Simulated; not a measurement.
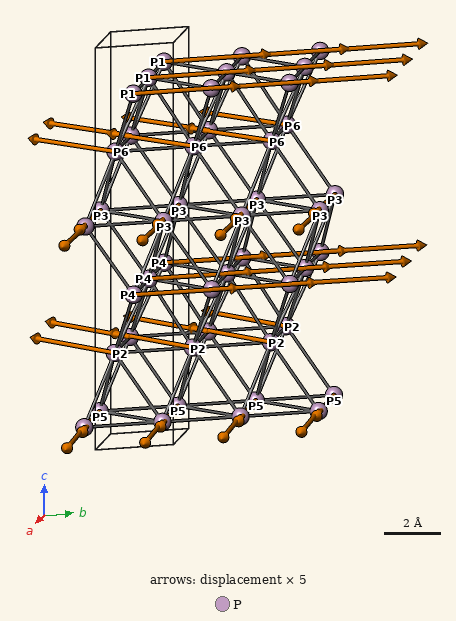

A relaxation of solid P (a generated structure, set up in P3_121) (coarse preliminary run). The starting structure is drawn; orange arrows show the displacements (the part carried along by the change of the cell is left out), 5 times their true length.

The picture is a ball-and-stick view of the cell of the calculation, repeated 2 × 3 × 1 with one cell outlined, seen slightly off an axis.

The calculation used DFT PBE, scalar-relativistic, plane waves, PAW.

Input file:
```yaml
crystal:
  lattice:
    - [2.9859515, 0.0, 0.0]
    - [-1.49297575, 2.58590986, 0.0]
    - [0.0, 0.0, 14.78619851]
  atoms:
    - { symbol: P, position: [0.99218103, 0.68024001, 0.916475] }
    - { symbol: P, position: [0.31975999, 0.31194103, 0.24980833] }
    - { symbol: P, position: [0.68805897, 0.00781897, 0.58314166] }
    - { symbol: P, position: [0.00781897, 0.68805897, 0.41685834] }
    - { symbol: P, position: [0.68024001, 0.99218103, 0.083525] }
    - { symbol: P, position: [0.31194103, 0.31975999, 0.75019167] }
basis:
  ecutwfc: 420
kpoints:
  mp_grid: { grid: [6, 6, 2] }
hamiltonian:
  xc: pbe
scf:
  occupations: { method: gaussian, width: 0.1 }
  lower_state_search: "off"
output:
  forces: true
  stress: true
  eigenvalues: true
relax:
  adjacent_minimum: "off"
  f_tol: 0.04
  max_steps: 70
  cell: { stress_tol: 0.4 }
```

Launched with:
```bash
dft run input.yaml --threads 1 --pin off --max-ram 2560MiB --backend cpu --events-out ev --progress --plain --runs-dir out
```

What happened in the run?

Answer. The largest moves relative to the cell, 0.82 Å, are those of P1, P2, P3, P4, P5 and P6. P4 goes along +b. The drawn cell changes as follows: a = b 2.986 → 2.606 Å (−12.7 %), c 14.786 → 14.810 Å (+0.2 %); the volume changes by −23.7 %. Near-neighbour distances that change, for instance: P1–P6 3.024 → 3.594 Å, P1–P5 3.046 → 3.588 Å, P1–P6 (another image) 2.963 → 2.474 Å, P1–P5 (another image) 2.950 → 2.462 Å. The space group (tolerance 0.01 Å) goes from P3_121 (No. 152) to P6/mmm (No. 191). After 12 accepted moves (15 points after the start) the energy has fallen by 629 meV per atom. The largest force component goes from 0.14 to 0.022 eV/Å. The pressure goes from −15.17 to −0.18 GPa. The line search rejected the trial steps at points 9, 11 of the run, counted from 0. The SCF was repeated once at an unchanged geometry on a basis and grid sized afresh for the cell, which shifted the energy by 0.2 meV per atom at most. Cost: 49 s on 1 thread of Arm Neoverse V2 (shared host), peak memory 0.32 GiB.
